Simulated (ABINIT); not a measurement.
## Phonon calculation, with input and output: TiP (part 2 of 2)

The same run, continued: TiP (2 atoms in the cell); Kohn-Sham DFT of a periodic cell, PW91, PseudoDojo NC SR PBE v0.5 standard, no spin polarisation (ABINIT 10.8.3); cutoff 1034.03 eV, 4×4×4 k-mesh, fermi-dirac of 0.05 eV. The structure was built on a prototype by a generator; it need not be a known phase.

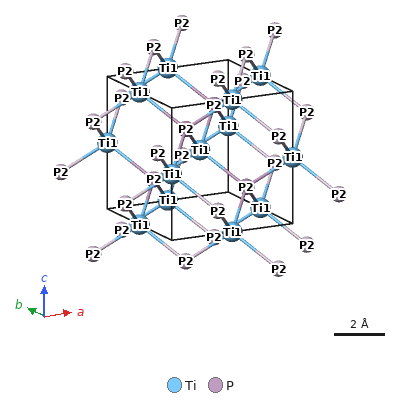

Figure 1. The structure (ball-and-stick view of the cell 4 times as large as that of the calculation, set on its symmetry axes, seen at an oblique angle; neighbours outside the cell are drawn fainter; atoms are numbered from 1 in the order of the input).

What the program printed, continued:
```
--- !DatasetInfo
iteration_state: {dtset: 2, }
dimensions: {natom: 2, nkpt: 128, mband: 17, nsppol: 1, nspinor: 1, nspden: 1, mpw: 3242, }
cutoff_energies: {ecut:  38.0, pawecutdg:  -1.0, }
electrons: {nelect:   1.70000000E+01, charge:   0.00000000E+00, occopt:   3.00000000E+00, tsmear:   1.83747000E-03, }
meta: {optdriver: 1, rfphon: 1, }
...

 mkfilename : getwfk/=0, take file _WFK from output of DATASET   1.

 Real(R)+Recip(G) space primitive vectors, cartesian coordinates (Bohr,Bohr^-1):
 R(1)=  0.0000000  5.2445569  5.2445569  G(1)= -0.0953369  0.0953369  0.0953369
 R(2)=  5.2445569  0.0000000  5.2445569  G(2)=  0.0953369 -0.0953369  0.0953369
 R(3)=  5.2445569  5.2445569  0.0000000  G(3)=  0.0953369  0.0953369 -0.0953369
 Unit cell volume ucvol=  2.8850703E+02 bohr^3
 Angles (23,13,12)=  6.00000000E+01  6.00000000E+01  6.00000000E+01 degrees
 setup1 : take into account q-point for computing boxcut.

 getcut: wavevector=  0.0000  0.0000  0.0000  ngfft=  45  45  45
         ecut(hartree)=     38.000   => boxcut(ratio)=   2.13782
--------------------------------------------------------------------------------

 ==>  initialize data related to q vector <==

 The list of irreducible perturbations for this q vector is:
    1)    idir= 1    ipert=   1
    2)    idir= 1    ipert=   2

================================================================================

 The perturbation idir=   2  ipert=   1 is
 symmetric of a previously calculated perturbation.
 So, its SCF calculation is not needed.

 The perturbation idir=   3  ipert=   1 is
 symmetric of a previously calculated perturbation.
 So, its SCF calculation is not needed.

 The perturbation idir=   2  ipert=   2 is
 symmetric of a previously calculated perturbation.
 So, its SCF calculation is not needed.

 The perturbation idir=   3  ipert=   2 is
 symmetric of a previously calculated perturbation.
 So, its SCF calculation is not needed.

--------------------------------------------------------------------------------
 Perturbation wavevector (in red.coord.)   0.000000  0.000000  0.000000
 Perturbation : displacement of atom   1   along direction   1
 Found     2 symmetries that leave the perturbation invariant.
 symkpt : the number of k-points, thanks to the symmetries,
 is reduced to    72 .

--------------------------------------------------------------------------------

--------------------------------------------------------------------------------

 dfpt_looppert : total number of electrons, from k and k+q
  fully or partially occupied states are    1.700000E+01 and    1.700000E+01.
 Initialisation of the first-order wave-functions :
  ireadwf=   0

--- !BeginCycle
iteration_state: {dtset: 2, }
solver: {iscf: 7, nstep: 80, nline: 4, wfoptalg: 0, }
tolerances: {tolvrs: 1.00E-08, }
...

     iter   2DEtotal(Ha)        deltaE(Ha) residm    vres2
-ETOT  1   7.5353166031044     -5.400E+03 5.441E+01 3.474E+03
 ETOT  2   5.0812051917981     -2.454E+00 1.536E-01 3.062E+02
 ETOT  3   4.9742458627378     -1.070E-01 6.633E-03 2.556E+01
 ETOT  4   4.9671147856814     -7.131E-03 2.963E-04 6.519E-01
 ETOT  5   4.9669062346491     -2.086E-04 2.784E-05 6.993E-02
 ETOT  6   4.9668930385404     -1.320E-05 1.536E-06 1.689E-02
 ETOT  7   4.9668897552563     -3.283E-06 1.491E-07 8.737E-03
 ETOT  8   4.9668871112570     -2.644E-06 1.081E-08 1.498E-04
 ETOT  9   4.9668870672047     -4.405E-08 9.254E-10 2.358E-06
 ETOT 10   4.9668870665635     -6.412E-10 6.635E-11 7.104E-08
 ETOT 11   4.9668870667345      1.710E-10 5.385E-12 1.721E-09

 At SCF step   11       vres2   =  1.72E-09 < tolvrs=  1.00E-08 =>converged.
================================================================================

 ----iterations are completed or convergence reached----

 Mean square residual over all n,k,spin=   13.057E-14; max=  53.845E-13

 2DEtotal=    0.4966887067E+01 Ha. Also 2DEtotal=    0.135155882413E+03 eV
    (2DErelax=   -5.4025312936E+03 Ha. 2DEnonrelax=    5.4074981806E+03 Ha)
    (  non-var. 2DEtotal :    4.9668787023E+00 Ha)

--------------------------------------------------------------------------------
 Perturbation wavevector (in red.coord.)   0.000000  0.000000  0.000000
 Perturbation : displacement of atom   2   along direction   1
 Found     2 symmetries that leave the perturbation invariant.
 symkpt : the number of k-points, thanks to the symmetries,
 is reduced to    72 .

--------------------------------------------------------------------------------

--------------------------------------------------------------------------------

 dfpt_looppert : total number of electrons, from k and k+q
  fully or partially occupied states are    1.700000E+01 and    1.700000E+01.
 Initialisation of the first-order wave-functions :
  ireadwf=   0

--- !BeginCycle
iteration_state: {dtset: 2, }
solver: {iscf: 7, nstep: 80, nline: 4, wfoptalg: 0, }
tolerances: {tolvrs: 1.00E-08, }
...

     iter   2DEtotal(Ha)        deltaE(Ha) residm    vres2
-ETOT  1   6.9687490496377     -1.938E+02 2.294E+00 8.071E+03
 ETOT  2   5.1940626202271     -1.775E+00 1.254E-02 5.077E+02
 ETOT  3   5.0079583840695     -1.861E-01 3.754E-03 1.642E+01
 ETOT  4   5.0024965414083     -5.462E-03 1.038E-04 6.972E-01
 ETOT  5   5.0023144009765     -1.821E-04 2.757E-05 3.887E-02
 ETOT  6   5.0023049719068     -9.429E-06 6.609E-07 1.341E-02
 ETOT  7   5.0023036792752     -1.293E-06 1.390E-07 9.556E-03
 ETOT  8   5.0023007856282     -2.894E-06 1.150E-08 6.164E-05
 ETOT  9   5.0023007701943     -1.543E-08 1.196E-09 8.755E-07
 ETOT 10   5.0023007701037     -9.067E-11 7.504E-11 1.217E-08
 ETOT 11   5.0023007701048      1.080E-12 7.002E-12 2.848E-10

 At SCF step   11       vres2   =  2.85E-10 < tolvrs=  1.00E-08 =>converged.
================================================================================

 ----iterations are completed or convergence reached----

 Mean square residual over all n,k,spin=   77.319E-15; max=  70.021E-13

 2DEtotal=    0.5002300770E+01 Ha. Also 2DEtotal=    0.136119538374E+03 eV
    (2DErelax=   -1.9576215447E+02 Ha. 2DEnonrelax=    2.0076445524E+02 Ha)
    (  non-var. 2DEtotal :    5.0023012405E+00 Ha)

================================================================================

 ---- first-order wavefunction calculations are completed ----

 ==> Compute Derivative Database <==

  Dynamical matrix, in cartesian coordinates,
   if specified in the inputs, asr has been imposed
     j1       j2             matrix element
  dir pert dir pert     real part    imaginary part

   1    1   1    1         0.0910656870         0.0000000000
   1    1   1    2        -0.0910656870        -0.0000000000

   2    1   2    1         0.0910656870        -0.0000000000
   2    1   2    2        -0.0910656870         0.0000000000

   3    1   3    1         0.0910656870        -0.0000000000
   3    1   3    2        -0.0910656870         0.0000000000

   1    2   1    1        -0.0910657468         0.0000000000
   1    2   1    2         0.0910657468        -0.0000000000

   2    2   2    1        -0.0910657468        -0.0000000000
   2    2   2    2         0.0910657468         0.0000000000

   3    2   3    1        -0.0910657468        -0.0000000000
   3    2   3    2         0.0910657468         0.0000000000

  Phonon wavevector (reduced coordinates) :  0.00000  0.00000  0.00000
 Phonon energies in Hartree :
   0.000000E+00  0.000000E+00  0.000000E+00  1.629801E-03  1.629801E-03
   1.629801E-03
 Phonon frequencies in cm-1    :
   0.000000E+00  0.000000E+00  0.000000E+00  3.577000E+02  3.577000E+02
   3.577000E+02

== END DATASET(S) ==============================================================
================================================================================

 -outvars: echo values of variables after computation  --------
            acell      1.8897261259E+00  1.8897261259E+00  1.8897261259E+00 Bohr
           etotal1    -6.6366359770E+01
           etotal2     5.0023007701E+00
            fcart1    -9.9474563861E-29 -9.9474563861E-29  2.9842369158E-28
                       9.9474563861E-29  9.9474563861E-29 -2.9842369158E-28
            fcart2     0.0000000000E+00  0.0000000000E+00  0.0000000000E+00
                       0.0000000000E+00  0.0000000000E+00  0.0000000000E+00
            rprim      0.0000000000E+00  2.7753000000E+00  2.7753000000E+00
                       2.7753000000E+00  0.0000000000E+00  2.7753000000E+00
                       2.7753000000E+00  2.7753000000E+00  0.0000000000E+00
           strten1     1.6161005414E-06  1.6161005414E-06  1.6161005414E-06
                       0.0000000000E+00  0.0000000000E+00  0.0000000000E+00
           strten2     0.0000000000E+00  0.0000000000E+00  0.0000000000E+00
                       0.0000000000E+00  0.0000000000E+00  0.0000000000E+00
           xangst      2.7753000000E+00  2.7753000000E+00  2.7753000000E+00
                       1.3876500000E+00  1.3876500000E+00  1.3876500000E+00
             xred      5.0000000000E-01  5.0000000000E-01  5.0000000000E-01
                       2.5000000000E-01  2.5000000000E-01  2.5000000000E-01
 Calculation completed.
```

File anaddb.abo:
```
.Version 10.8.3 of ANADDB
================================================================================

 -outvars_anaddb: echo values of input variables ----------------------

 Miscellaneous information :
       eivec         1
         asr         2
      chneut         0
 First list of wavevector (reduced coord.) :
       nph1l         1
       qph1l
                     0.00000000E+00  0.00000000E+00  0.00000000E+00    1.000E+00

================================================================================

 read the DDB information and perform some checks

  ==== Info on the Cryst% object ====
 Real(R)+Recip(G) space primitive vectors, cartesian coordinates (Bohr,Bohr^-1):
 R(1)=  0.0000000  5.2445569  5.2445569  G(1)= -0.0953369  0.0953369  0.0953369
 R(2)=  5.2445569  0.0000000  5.2445569  G(2)=  0.0953369 -0.0953369  0.0953369
 R(3)=  5.2445569  5.2445569  0.0000000  G(3)=  0.0953369  0.0953369 -0.0953369
 Unit cell volume ucvol=  2.8850703E+02 bohr^3
 Angles (23,13,12)=  6.00000000E+01  6.00000000E+01  6.00000000E+01 degrees
 Time-reversal symmetry is present
 Reduced atomic positions [iatom, xred, symbol]:
    1)    0.5000000  0.5000000  0.5000000  Ti
    2)    0.2500000  0.2500000  0.2500000   P

 DDB file with 3 blocks has been read.

================================================================================

 Treat the first list of vectors

  Phonon wavevector (reduced coordinates) :  0.00000  0.00000  0.00000
 Phonon energies in Hartree :
   0.000000E+00  0.000000E+00  0.000000E+00  1.629801E-03  1.629801E-03
   1.629801E-03
 Phonon frequencies in cm-1    :
   0.000000E+00  0.000000E+00  0.000000E+00  3.577000E+02  3.577000E+02
   3.577000E+02

 Eigendisplacements
 (will be given, for each mode : in cartesian coordinates
   for each atom the real part of the displacement vector,
   then the imaginary part of the displacement vector - absolute values smaller than 1.0d-7 are set to zero)
  Mode number    1   Energy    0.000000E+00
 Attention : low frequency mode.
   (Could be unstable or acoustic mode)
   1  0.00000000E+00  0.00000000E+00  2.63759916E-03
      0.00000000E+00  0.00000000E+00  0.00000000E+00
   2  0.00000000E+00  0.00000000E+00  2.63759830E-03
      0.00000000E+00  0.00000000E+00  0.00000000E+00
  Mode number    2   Energy    0.000000E+00
 Attention : low frequency mode.
   (Could be unstable or acoustic mode)
   1  0.00000000E+00 -2.63759916E-03  0.00000000E+00
      0.00000000E+00  0.00000000E+00  0.00000000E+00
   2  0.00000000E+00 -2.63759830E-03  0.00000000E+00
      0.00000000E+00  0.00000000E+00  0.00000000E+00
  Mode number    3   Energy    0.000000E+00
 Attention : low frequency mode.
   (Could be unstable or acoustic mode)
   1  2.63759916E-03  0.00000000E+00  0.00000000E+00
      0.00000000E+00  0.00000000E+00  0.00000000E+00
   2  2.63759830E-03  0.00000000E+00  0.00000000E+00
      0.00000000E+00  0.00000000E+00  0.00000000E+00
  Mode number    4   Energy    1.629801E-03
   1  0.00000000E+00  0.00000000E+00  2.12142929E-03
      0.00000000E+00  0.00000000E+00  0.00000000E+00
   2  0.00000000E+00  0.00000000E+00 -3.27935844E-03
      0.00000000E+00  0.00000000E+00  0.00000000E+00
  Mode number    5   Energy    1.629801E-03
   1  1.20389653E-07  2.12142929E-03  0.00000000E+00
      0.00000000E+00  0.00000000E+00  0.00000000E+00
   2 -1.86101336E-07 -3.27935844E-03  0.00000000E+00
      0.00000000E+00  0.00000000E+00  0.00000000E+00
  Mode number    6   Energy    1.629801E-03
   1  2.12142929E-03 -1.20389653E-07  0.00000000E+00
      0.00000000E+00  0.00000000E+00  0.00000000E+00
   2 -3.27935844E-03  1.86101336E-07  0.00000000E+00
      0.00000000E+00  0.00000000E+00  0.00000000E+00

 Analysis of degeneracies and characters (maximum tolerance=1.00E-06 a.u.)
 For each vibration mode, or group of modes if degenerate,
 the characters are given for each symmetry operation (see the list in the log file).
 Symmetry characters of vibration mode #   1
       degenerate with vibration modes #   2 to    3
  3.0 -1.0 -1.0 -1.0  1.0 -1.0  1.0 -1.0 -0.0 -0.0 -0.0 -0.0  1.0 -1.0 -1.0  1.0
  0.0 -0.0 -0.0 -0.0  1.0  1.0 -1.0 -1.0
 Symmetry characters of vibration mode #   4
       degenerate with vibration modes #   5 to    6
  3.0 -1.0 -1.0 -1.0  1.0 -1.0  1.0 -1.0 -0.0 -0.0  0.0  0.0  1.0 -1.0 -1.0  1.0
 -0.0  0.0  0.0 -0.0  1.0  1.0 -1.0 -1.0

================================================================================

 anaddb : the run completed successfully.
```

This output came from the following input.

Input:
```
# Datasets
ndtset 2

# Pseudopotentials
pp_dirpath "./"
pseudos "Ti.upf, P.upf"

# Structure
acell 3*1.0 Angstrom
rprim
     0.0000000000     2.7753000000     2.7753000000
     2.7753000000     0.0000000000     2.7753000000
     2.7753000000     2.7753000000     0.0000000000
ntypat 2
znucl 22 15
natom 2
typat 1 2
xred
            1/2            1/2            1/2
            1/4            1/4            1/4

# Plane-wave basis
ecut 1034.032677 eV

# k points
ngkpt 4 4 4
nshiftk 4
shiftk
     0.5000000000     0.5000000000     0.5000000000
     0.5000000000     0.0000000000     0.0000000000
     0.0000000000     0.5000000000     0.0000000000
     0.0000000000     0.0000000000     0.5000000000

# Exchange and correlation
ixc -109134

# Bands and occupations
nband 17
occopt 3
tsmear 0.00183747

# SCF cycle
nstep 80

# Output
prteig 0
prtebands 0
prtwf 0
prtden 0
prtpot 0

# Dataset 1: ground state
kptopt1 1
tolvrs1 1.0e-15
prtwf1 1
tolwfr1 1.0e-14
nbdbuf1 4
nline1 6

# Dataset 2: response at q = 0 to atomic displacements
rfphon2 1
rfatpol2 1 2
rfdir2 1 1 1
getwfk2 1
kptopt2 2
nqpt2 1
qpt2 0.0 0.0 0.0
tolvrs2 1.0e-8
```

File mrgddb.in:
```
merged_DDB
TiP
2
runo_DS1_DDB
runo_DS2_DDB
```

File anaddb.abi:
```
ddb_filepath "merged_DDB"
output_file "anaddb.abo"
outdata_prefix "ana"
asr 2
chneut 0
dipdip 0
dieflag 0
enunit 0
eivec 1
nph1l 1
qph1l 0.0 0.0 0.0 1.0
```

Launch command:
```bash
abinit run.abi > log 2>&1
mrgddb < mrgddb.in > mrgddb.log 2>&1
anaddb anaddb.abi > anaddb.log 2>&1
```

Key numbers:

```tsv
quantity	value
outcome	converged
space group (tolerance 0.01 Å)	F-43m (216)
electrons treated	17
free energy	−1805.9206 eV
Fermi energy of the self-consistent step	5.869 eV
pressure	−0.05 GPa
largest force (length of the vector)	under 0.001 eV/Å
hardware	1 thread of Arm Neoverse V1, 24 GiB of memory available, shared host
wall time	6.1 min
peak memory	0.28 GiB
```

Points of doubt noted for this run: k mesh coarse for metal response. The k-point mesh is coarse for a cell of this size, so the results may not be converged.
